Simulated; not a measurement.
# Density-of-states calculation of MnSn2 (part 1 of 2)

- system: MnSn2 (9 atoms in the cell)
- method: DFT PBEsol, scalar-relativistic, plane waves, PAW, spin-polarised

The structure was made by a generator; it need not be a known phase. It belongs to a series of runs on one base structure; here: atoms packed at random at 1.25 times the crystal's volume, relaxed. Figures and captions count atoms from 1; the log counts them from 0 in places.

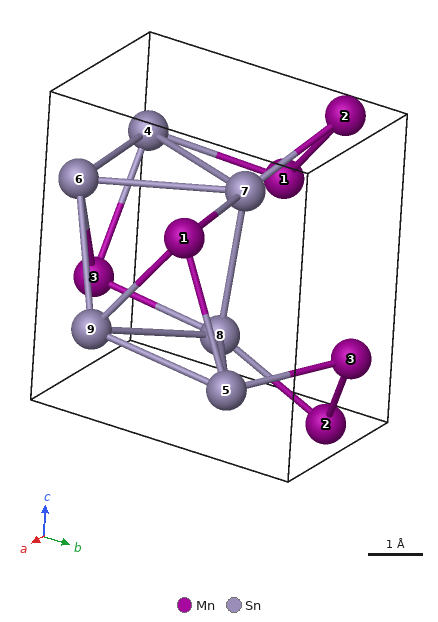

Fig. 1: The structure as given in the input (ball-and-stick view of the cell of the calculation, seen slightly off an axis; atoms are numbered from 1 in the order of the input). An atom can appear more than once, as a periodic image.

**Input file**
```yaml
crystal:
  lattice:
    - [5.906598, 0.872914, -0.578509]
    - [0.849677, 5.912687, -0.560068]
    - [-0.553771, -0.580426, 5.754455]
  atoms:
    - { symbol: Mn, position: [0.9724341967, 0.5358697833, 0.661659719], spin: -3.76 }
    - { symbol: Mn, position: [0.1572334596, 0.8221253175, 0.9777010474], spin: 2.64 }
    - { symbol: Mn, position: [0.4435906348, 0.0074047573, 0.2936357602], spin: -3.76 }
    - { symbol: Sn, position: [0.2884750112, 0.1231804217, 0.7685753004] }
    - { symbol: Sn, position: [0.8562110856, 0.6908264041, 0.186937008] }
    - { symbol: Sn, position: [0.7917534023, 0.0527739123, 0.6908613571] }
    - { symbol: Sn, position: [0.4951867116, 0.5821300284, 0.7342071444] }
    - { symbol: Sn, position: [0.3971055096, 0.4846169403, 0.2215312032] }
    - { symbol: Sn, position: [0.9264865257, 0.1876771193, 0.2646927559] }
basis:
  ecutwfc: 420
kpoints:
  mp_grid: { grid: [5, 6, 6] }
hamiltonian:
  xc: pbesol
scf:
  occupations: { method: gaussian, width: 0.1 }
  lower_state_search: "off"
  n_extra_bands: 13
output:
  forces: true
  stress: true
  eigenvalues: true
  populations: true
  dos:
    method: { smearing: { sigma: 0.1, scheme: gaussian } }
    projected: true
    de: 0.02
  write_density: true
  write_potential: true
  elf: true
  volumetric_format: npy
magnetization:
  spin_polarized: true
```

Launched with:
```bash
dft run input.yaml --threads 2 --pin off --max-ram 5120MiB --backend cpu --events-out ev --progress --plain --runs-dir out
```

**The program's output**
```
Warning: the band count 78 (scf.n_extra_bands) hosts the net moment |M| = 4.8800 μB (N_el = 129) but caps the reachable moment at 2·n_bands − N_el = 27.0000 μB, below the 84 bands that the automatic rule leaves for it — a moment growing past the seed, or the majority channel's smearing tail, pins there with fewer empty majority states than that count leaves; raise or omit scf.n_extra_bands unless the cap is intended
scf.n_extra_bands = 13 over 65 filled bands (N_el = 129.0): the run solves 78 bands
Engine: dft, x86_64-unknown-linux-gnu
Pseudopotentials: kind: paw
Pseudopotential: Mn, paw, valence charge 15, recommended cutoff 420 eV (normal), Mn.paw
Pseudopotential: Sn, paw, valence charge 14, recommended cutoff 420 eV (normal), Sn.paw
Functional definition: PBEsol
  exchange = pbesol_x
  correlation = pbesol_c
Crystal: 9 atoms, lattice volume = 193.441 Å³
Basis set: ecut = 420 eV, 3761 PW (Γ), exchange–correlation on 90×90×80 points (8 copies of the dense FFT grid, shifted against one another)
Bands: 78, of which v1, the nominal top of the filled ones, is band 65 counted from 1 (64 counted from 0)
Symmetry: 1 space group operations
Space group: P1 (ITA 1), of the structure as read, at distance tolerance 5.8e-5 Å
Magnetic group: BNS 1.1 (UNI 1), of the structure as read, at distance tolerance 5.8e-5 Å
k-points: 92 of 180 (time reversal used)
Non-local potential: Mn, projectors of the file, l = 0: 3, l = 1: 2, l = 2: 3, l = 3: 1
Non-local potential: Sn, projectors of the file, l = 0: 2, l = 1: 2, l = 2: 2, l = 3: 2
PAW form: soft (Blöchl's): semilocal exchange-correlation on the pseudo side does not see the compensation charge
PAW frozen core: Mn, regenerated for the run's functional, and the local potential with it (the file was generated under x = pbe(κ = 0.804, μ = 0.2195149727645171), c = pbe(β = 0.06672455060314922))
PAW frozen core: Sn, regenerated for the run's functional, and the local potential with it (the file was generated under x = pbe(κ = 0.804, μ = 0.2195149727645171), c = pbe(β = 0.06672455060314922))
PAW one-centre angular grid: Mn, 590 points (default); XC on 64 Gauss nodes
PAW one-centre angular grid: Sn, 590 points (default); XC on 64 Gauss nodes
Initial density: superposition of atomic densities (chi_scale 0.1, normalization cell)
Starting moments: Σ|m| = 10.16 μB on 3 of 9 sites
Initial wavefunctions: pseudopotential atomic-orbital guess
Functional: x = pbesol(κ = 0.804, μ = 0.12345679012345678), c = pbesol(β = 0.046)
SCF iter   1: F=—  HF=-47306.533553 eV  |F-HF|=—  |Δ(HF+E_count)|=         —  Δρ=1.02e-1 (↑4.27e-2 ↓1.02e-1)  dr2=6.33e1  dr2_m=2.96e0  M=-5.616 μB ∫|m|=8.307 μB  β_m=0.30  ethr=3.10e-3  ⟨swp⟩=6.7  Hψ=55760  notcnv=0  defer=1
preconditioner: auto → Kerker (q_TF=auto, 2.550 Å⁻¹)  [metal: Δε(μ)=0.002 eV  Ē_g=14.886 eV  σ=0.100 eV  W_gap=0.01  n_scr=50 (ndim 8)  ℏωp=27.4 eV  f_vac=0.000  D(μ)=7.06/eV (n_scr^D=50)]
spin=Collinear: Kerker preconditioning applied to the charge; magnetization (m = ρ↑ − ρ↓) channel mixes plain (no charge-response kernel on spin).
SCF iter   2: F=—  HF=-47306.071956 eV  |F-HF|=—  |Δ(HF+E_count)|=   4.62e-1  Δρ=1.10e-1 (↑1.10e-1 ↓5.73e-2)  dr2=5.67e1  dr2_m=1.85e0  M=-4.271 μB ∫|m|=8.034 μB  β_m=0.30  ethr=3.10e-3  ⟨swp⟩=4.7  Hψ=33316  notcnv=0  defer=819
SCF iter   3: F=—  HF=-47303.573275 eV  |F-HF|=—  |Δ(HF+E_count)|=    2.50e0  Δρ=4.27e-2 (↑2.42e-2 ↓4.27e-2)  dr2=1.46e1  dr2_m=4.71e-1  M=-5.753 μB ∫|m|=9.024 μB  β_m=0.30  ethr=3.10e-3  ⟨swp⟩=3.2  Hψ=31177  notcnv=0  defer=806
SCF iter   4: F=—  HF=-47302.926632 eV  |F-HF|=—  |Δ(HF+E_count)|=   6.47e-1  Δρ=1.24e-2 (↑1.24e-2 ↓1.09e-2)  dr2=2.05e0  dr2_m=7.54e-2  M=-5.212 μB ∫|m|=9.118 μB  β_m=0.30  ethr=3.10e-3  ⟨swp⟩=2.3  Hψ=17875  notcnv=0  defer=820
SCF iter   5: F=—  HF=-47302.594799 eV  |F-HF|=—  |Δ(HF+E_count)|=   3.32e-1  Δρ=1.13e-2 (↑1.13e-2 ↓9.40e-3)  dr2=2.04e-1  dr2_m=9.90e-2  M=-5.095 μB ∫|m|=9.519 μB  β_m=1.00  ethr=1.59e-3  ⟨swp⟩=3.0  Hψ=29415  notcnv=0  defer=851
SCF iter   6: F=—  HF=-47302.553168 eV  |F-HF|=—  |Δ(HF+E_count)|=   4.16e-2  Δρ=8.36e-3 (↑3.56e-3 ↓8.36e-3)  dr2=3.20e-1  dr2_m=1.79e-2  M=-5.006 μB ∫|m|=9.805 μB  β_m=1.00  ethr=1.58e-4  ⟨swp⟩=2.3  Hψ=28595  notcnv=0  defer=824
SCF iter   7: F=—  HF=-47302.551773 eV  |F-HF|=—  |Δ(HF+E_count)|=   1.39e-3  Δρ=3.25e-3 (↑3.25e-3 ↓2.35e-3)  dr2=8.52e-2  dr2_m=1.86e-3  M=-5.023 μB ∫|m|=9.873 μB  β_m=0.30  ethr=1.58e-4  ⟨swp⟩=2.0  Hψ=17767  notcnv=0  defer=819
Mixer restart at iter 7: flushing history
spin-set hold released at iteration 7 (site moments contracting): the magnetisation degrees of freedom join the quasi-Newton model from the next iteration; the mixer history was flushed
SCF iter   8: F=—  HF=-47302.572201 eV  |F-HF|=—  |Δ(HF+E_count)|=   2.04e-2  Δρ=5.74e-3 (↑2.28e-3 ↓5.74e-3)  dr2=1.40e-1  dr2_m=7.44e-3  M=-4.908 μB ∫|m|=9.916 μB  β_m=0.30  ethr=6.60e-5  ⟨swp⟩=2.0  Hψ=17699  notcnv=0  defer=812
SCF iter   9: F=—  HF=-47302.578436 eV  |F-HF|=—  |Δ(HF+E_count)|=   6.23e-3  Δρ=5.06e-3 (↑5.06e-3 ↓2.06e-3)  dr2=1.30e-1  dr2_m=4.96e-3  M=-5.012 μB ∫|m|=9.956 μB  β_m=0.07  ethr=6.60e-5  ⟨swp⟩=2.0  Hψ=19272  notcnv=0  defer=810
SCF iter  10: F=—  HF=-47302.578945 eV  |F-HF|=—  |Δ(HF+E_count)|=   5.10e-4  Δρ=2.29e-3 (↑2.29e-3 ↓2.05e-3)  dr2=3.49e-3  dr2_m=7.78e-3  M=-4.938 μB ∫|m|=9.976 μB  β_m=0.19  ethr=6.60e-5  ⟨swp⟩=1.9  Hψ=15190  notcnv=0  defer=809
SCF iter  11: F=—  HF=-47302.589898 eV  |F-HF|=—  |Δ(HF+E_count)|=   1.10e-2  Δρ=2.71e-3 (↑2.55e-3 ↓2.71e-3)  dr2=1.21e-3  dr2_m=1.21e-2  M=-4.877 μB ∫|m|=10.061 μB  β_m=0.61  ethr=2.70e-6  ⟨swp⟩=2.0  Hψ=25395  notcnv=0  defer=809
SCF iter  12: F=—  HF=-47302.596760 eV  |F-HF|=—  |Δ(HF+E_count)|=   6.86e-3  Δρ=3.68e-3 (↑1.21e-3 ↓3.68e-3)  dr2=3.25e-2  dr2_m=7.92e-3  M=-4.792 μB ∫|m|=10.167 μB  β_m=0.52  ethr=9.36e-7  ⟨swp⟩=2.1  Hψ=26815  notcnv=0  defer=809
SCF iter  13: F=—  HF=-47302.597542 eV  |F-HF|=—  |Δ(HF+E_count)|=   7.82e-4  Δρ=1.84e-3 (↑4.89e-4 ↓1.84e-3)  dr2=9.72e-3  dr2_m=1.68e-3  M=-4.723 μB ∫|m|=10.227 μB  β_m=0.69  ethr=9.36e-7  ⟨swp⟩=2.0  Hψ=26404  notcnv=0  defer=809
SCF iter  14: F=—  HF=-47302.598213 eV  |F-HF|=—  |Δ(HF+E_count)|=   6.71e-4  Δρ=1.89e-4 (↑1.89e-4 ↓1.79e-4)  dr2=2.10e-4  dr2_m=3.64e-5  M=-4.666 μB ∫|m|=10.312 μB  β_m=0.85  ethr=9.36e-7  ⟨swp⟩=2.0  Hψ=24898  notcnv=0  defer=807
SCF iter  15: F=—  HF=-47302.598224 eV  |F-HF|=—  |Δ(HF+E_count)|=   1.11e-5  Δρ=8.35e-5 (↑7.52e-5 ↓8.35e-5)  dr2=2.65e-5  dr2_m=6.99e-6  M=-4.670 μB ∫|m|=10.303 μB  β_m=0.84  ethr=1.63e-7  ⟨swp⟩=2.1  Hψ=17285  notcnv=0  defer=807
SCF iter  16: F=—  HF=-47302.598150 eV  |F-HF|=—  |Δ(HF+E_count)|=   7.38e-5  Δρ=5.77e-5 (↑3.29e-5 ↓5.77e-5)  dr2=1.87e-5  dr2_m=5.46e-7  M=-4.667 μB ∫|m|=10.307 μB  β_m=0.92  ethr=2.06e-8  ⟨swp⟩=2.1  Hψ=18015  notcnv=0  defer=807
SCF iter  17: F=—  HF=-47302.598149 eV  |F-HF|=—  |Δ(HF+E_count)|=   6.23e-7  Δρ=1.65e-5 (↑1.13e-5 ↓1.65e-5)  dr2=1.85e-6  dr2_m=3.89e-8  M=-4.667 μB ∫|m|=10.307 μB  β_m=0.96  ethr=1.45e-8  ⟨swp⟩=1.5  Hψ=14002  notcnv=0  defer=807
SCF iter  18: F=—  HF=-47302.598150 eV  |F-HF|=—  |Δ(HF+E_count)|=   1.38e-7  Δρ=2.28e-5 (↑2.28e-5 ↓1.78e-5)  dr2=3.90e-6  dr2_m=3.54e-8  M=-4.667 μB ∫|m|=10.308 μB  β_m=0.96  ethr=1.43e-9  ⟨swp⟩=2.0  Hψ=24668  notcnv=0  defer=807
SCF iter  19: F=—  HF=-47302.598149 eV  |F-HF|=—  |Δ(HF+E_count)|=   2.43e-7  Δρ=5.68e-6 (↑5.19e-6 ↓5.68e-6)  dr2=2.70e-7  dr2_m=3.52e-9  M=-4.667 μB ∫|m|=10.308 μB  β_m=0.98  ethr=1.43e-9  ⟨swp⟩=2.0  Hψ=24358  notcnv=0  defer=807
SCF iter  20: F=-47302.598149 eV  HF=-47302.598149 eV  |F-HF|=6.89e-9  |Δ(HF+E_count)|=   1.25e-8  Δρ=1.22e-6 (↑6.62e-7 ↓1.22e-6)  dr2=8.51e-9  dr2_m=3.14e-10  M=-4.667 μB ∫|m|=10.308 μB  ethr=7.75e-11  ⟨swp⟩=15.3  Hψ=95136  notcnv=0
SCF 1 converged in 20 iterations: F = -47302.598149 eV  dr2 = 8.51e-9
  greatest PAW one-centre occupation: 1.002 electrons in one spin orbital (limit 2), on the Mn atom at site 2 (counted from 0), in its partial waves of l = 1
```

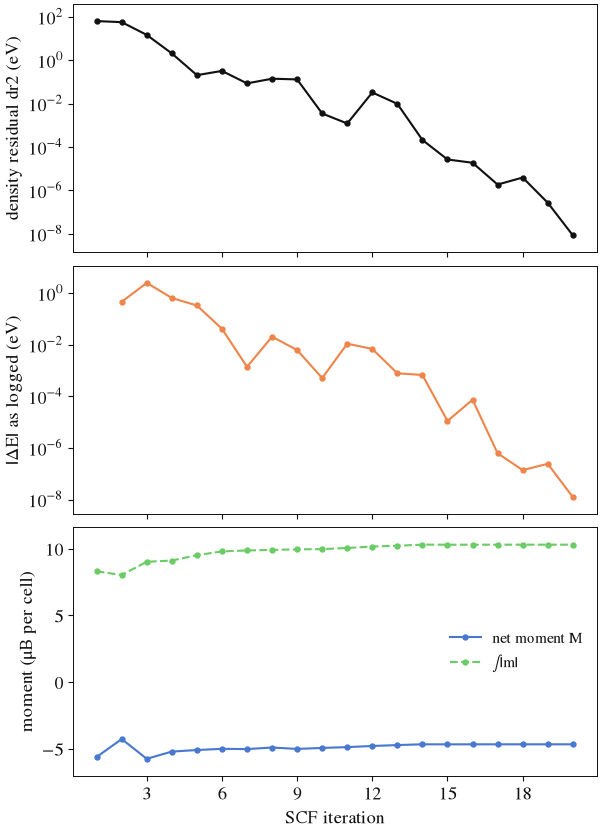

Fig. 2: Convergence of the self-consistent field: density residual dr2, size of the energy change and magnetic moment against the SCF iteration. The residual falls unevenly and jumps up by a factor of two or more 2 times on the way down. The net moment goes from −5.6 to −4.7 μB per cell.

```
SCF converged after 20 iterations
Magnetization: -4.6668 μB (62.1666 up, 66.8334 down)
Absolute magnetization: 10.3263 μB (∫|ρ↑−ρ↓|, with the PAW one-centre terms)
Spin contamination: 2.6477 ħ² per cell (⟨S²⟩ above its minimum at these occupations)
Per-site moments (μB) at R_I (Å): [(-3.374138008627784, 1.0550797269997367), (2.218617698703282, 1.0550797269997367), (-3.37700549744186, 1.0557466552587362), (0.04063379038827756, 1.1278606003737761), (0.042773998985005356, 1.1278817525782143), (0.00625071105023517, 1.1053841488940408), (0.0035923183577172874, 1.0770530991329341), (0.004587027822081856, 1.077127840112244), (0.006260686311582707, 1.1053575197502747)]
Free energy (F): -47302.598149 eV
Harris-Foulkes:  -47302.598149 eV  (|F-HF|=6.89e-9)
Internal energy: -47302.564079 eV  (E = F + TS)
E sigma→0 (E₀):  -47302.581114 eV
Entropy (-TS):   -0.034070 eV (-3.786 meV/atom)
Fermi energy:    12.583125 eV
--- Per-component energies (eV) ---
  E_band       = -1163.029625
  E_kinetic    = 2042.117725
  E_local      = -11524.425874  (includes V_loc(G=0)·N_el)
  E_nonlocal   = 562.625890
  E_hartree    = 5908.416424
  E_xc         = -2613.743318
  E_vxc        = -1016.563532  (∫ρ·V_xc dr)
  E_paw        = -28215.565719  (= ΣΔE_a)
  E_vpaw       = -3043.624971  (= ΣTr[D̂ρ^β])
  E_aug_tail   = -0.000032  (compensation charges beyond the density's cutoff)
  E_ewald      = -13464.207164
  E_core_change = 2.217989  (= ΣΔE_core)
  E_smearing   = -0.034070  (= −TS)
  E_closure    = 0.000000  (closes the sum)
  Σ components = -47302.598149   (vs F -47302.598149, Δ=0.00e0)
--- Forces (eV/Å), atoms counted from 1 ---
  atom   1  Mn    -0.05219351     0.11805967     0.10533690
  atom   2  Mn    -0.10958523     0.12271436    -0.00510493
  atom   3  Mn    -0.13336785     0.03159667    -0.09956119
  atom   4  Sn    -0.11478188     0.04344553     0.12725629
  atom   5  Sn    -0.04610623     0.12141851    -0.12903087
  atom   6  Sn     0.02196270    -0.36603638     0.03984351
  atom   7  Sn     0.14687726     0.09790142    -0.04855641
  atom   8  Sn    -0.08038476    -0.14821871     0.04748113
  atom   9  Sn     0.36757598    -0.02087770    -0.03766297
  max |Σ_I F_I| component: 3.53e-6 eV/Å
--- Stress (GPa, compression-positive) ---
        0.048687       0.409110       0.617060
        0.409110      -0.178344       0.605202
        0.617061       0.605203      -0.170989
  P = ⅓ Tr σ = -0.1002 GPa (-1.002 kbar)
--- Band table (eV; the first three rows and the last of 184) ---
```

Timing: the PBEsol single point behind this (9 atoms in its input) needed 10 min of wall time on 2 threads of Intel Xeon at 2.5 GHz (Skylake/Cascade Lake), with a peak memory of 1.8 GiB. The machine was shared, so the time is rough. The program was a development build.
